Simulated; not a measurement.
SiGe₂

The calculation's input:

```
crystal:
  lattice:
    - [3.9538420109, 0.0, 0.0]
    - [-1.9769210054, 3.424127624, 0.0]
    - [0.0, 0.0, 9.6583490702]
  atoms:
    - { symbol: Si, position: [0.0, 0.0, -0.0017084882] }
    - { symbol: Si, position: [0.6666666667, 0.3333333333, 0.6681121495] }
    - { symbol: Ge, position: [0.3333333333, 0.6666666667, 0.3332235851] }
    - { symbol: Ge, position: [0.6666666667, 0.3333333333, 0.9168840578] }
    - { symbol: Ge, position: [0.3333333333, 0.6666666667, 0.5872658529] }
    - { symbol: Ge, position: [0.0, 0.0, 0.246222843] }
kpoints:
  mp_grid: { grid: [6, 6, 2] }
  band_path:
    path:
      - [0.0, 0.0, 0.0]
      - [0.5, 0.0, 0.0]
      - [0.3333333333, 0.3333333333, 0.0]
      - [0.0, 0.0, 0.5]
      - [0.5, 0.0, 0.5]
      - [0.3333333333, 0.3333333333, 0.5]
      - [0.0, 0.411458, 0.182292]
    npoints: 1
hamiltonian:
  xc: pbe0
scf:
  occupations: { method: fixed }
  n_extra_bands: 5
output:
  forces: true
  stress: true
  eigenvalues: true
  write_density: true
  write_potential: true
  elf: true
  volumetric_format: npy
```

Command:

```sh
dft run input.yaml --threads 4 --pin off --max-ram 6451MiB --backend cpu --events-out ev --progress --plain --runs-dir out
```

Below, planes, directions and counts refer to the conventional cell (a = 3.95 Å, b = 3.95 Å, c = 9.66 Å, α = 90.00°, β = 90.00°, γ = 120.00°).

Space group P3m1; started from the ordered alloy on diamond lattice prototype, which need not be the ambient phase.

Computed with DFT, PBE0, plane waves, PAW.

In a PAW calculation such maps are meaningful between the atoms, not at the nuclei.

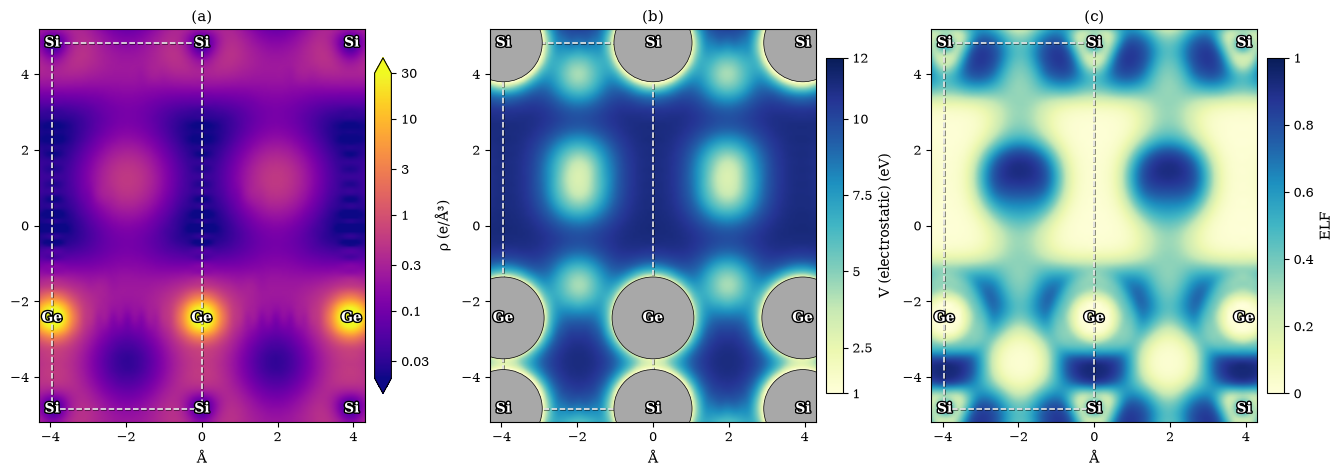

Figure 1. (a) valence charge density (pseudo); (b) electrostatic potential energy of an electron; (c) electron localisation function on the (010) plane of the conventional cell. Grey discs cover the atomic cores in the potential map.

Describe what can be read from this map.

Answer. The plane passes through Si and Ge nuclei.
Si–Ge (2.39 Å): ρ is about 0.55 e/Å³ halfway; the ELF peaks at about 0.95 between the atoms: localised, covalent bonding.
Between the atoms the lowest density in this plane is 0.006 e/Å³.
Outside the cores the potential energy rises away from the atoms and is highest about 2.3 Å from the nearest atoms; its zero is arbitrary.

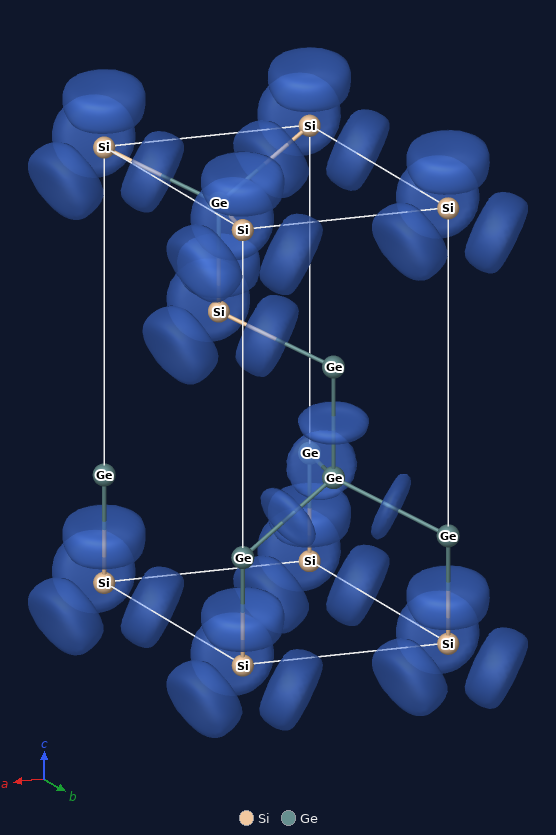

Figure 2. Isosurface of the ELF at 0.7 (blue), seen at an oblique angle. Core shells and regions of very low density are left out. Sticks mark near contacts.

Where are the electrons localised?

Answer. The ELF exceeds this value in four regions between bonded Ge–Ge atoms (shared pairs) and eight regions between bonded Ge–Si atoms (shared pairs), counted in one cell of 6 atoms. Regions shared between cells count once. Profiles from the grid: Ge–Ge (2.43 Å): the ELF peaks at about 0.80 between the atoms (a shared electron pair).

Metal or insulator at this level of theory?

Answer. It is gapped, with a Kohn–Sham gap of 1.7 eV at the computed k-points (the band edges may lie off the mesh, which would make the gap smaller).

Cost: the PBE0 single point behind this (6 atoms in its input) needed 1.9 min (wall time) on 4 threads of Arm Neoverse V2, with a peak memory of 2.1 GiB. The host was shared, and the program was a development build.
